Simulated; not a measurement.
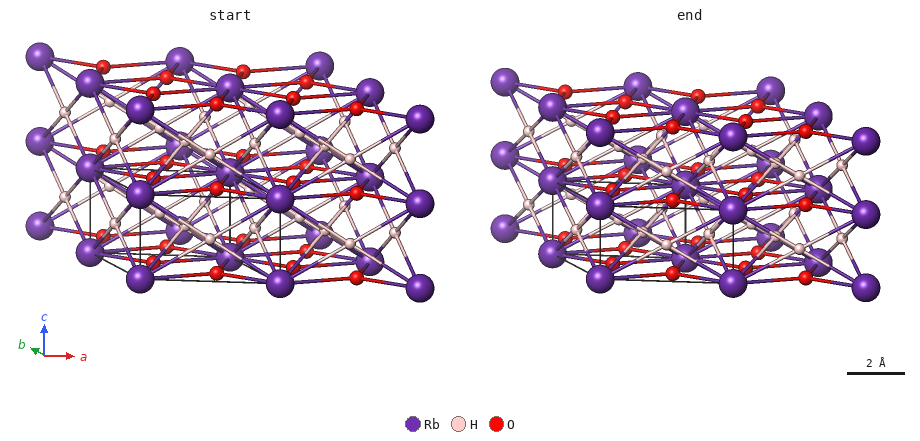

The structure of a crystal of RbH3O2 (built on the ScCo3B2 type) (coarse preliminary run) before (left) and after (right) a relaxation, at one scale.

The picture is a ball-and-stick view of the cell of the calculation, repeated 2 × 2 × 2 with one cell outlined, seen slightly off an axis.

Case: ScCo3B2 type (P6/mmm, No. 191).

Theory: DFT PBE, scalar-relativistic, plane waves, PAW. Set-up: plane-wave cutoff 420 eV; k-point mesh 6 × 6 × 6; occupations gaussian; smearing width 0.1 eV; no spin polarisation; cell and atoms relaxed; force threshold 0.04 eV/Å; at most 70 steps.

Q: What changed between the two?

A: No atom moves by more than 0.005 Å relative to the cell. The drawn cell changes as follows: a = b 5.043 → 4.789 Å (−5.0 %), c 3.071 → 2.660 Å (−13.4 %); the volume changes by −21.9 %. Among the contacts that change: Rb–Rb 3.071 → 2.660 Å, H–Rb 2.952 → 2.739 Å, O–Rb 2.911 → 2.765 Å. Bond angles that change, for instance: Rb–H–Rb 62.7° → 58.1°, Rb–H–Rb 117.3° → 121.9°. The space group stays P6/mmm (No. 191). Over 5 accepted moves (7 points after the start) the energy falls by 142 meV per atom. All forces vanish by symmetry, so only the cell relaxes. Pressure: −10.62 GPa at the start and −0.01 GPa at the end. At 2 points the geometry stayed and the basis and grid were re-selected for the new cell (energy shift of 2.3 meV per atom at most each time).

Time and hardware: the PBE cell relaxation behind this (6 atoms in its input) needed 19 s (wall time) on one thread of Arm Neoverse V1, with a peak memory of 0.33 GiB. Launch command: `dft run input.yaml --threads 1 --pin off --max-ram 2560MiB --backend cpu --events-out ev --progress --plain --runs-dir out`. The host was shared with other jobs. The program was a development build.
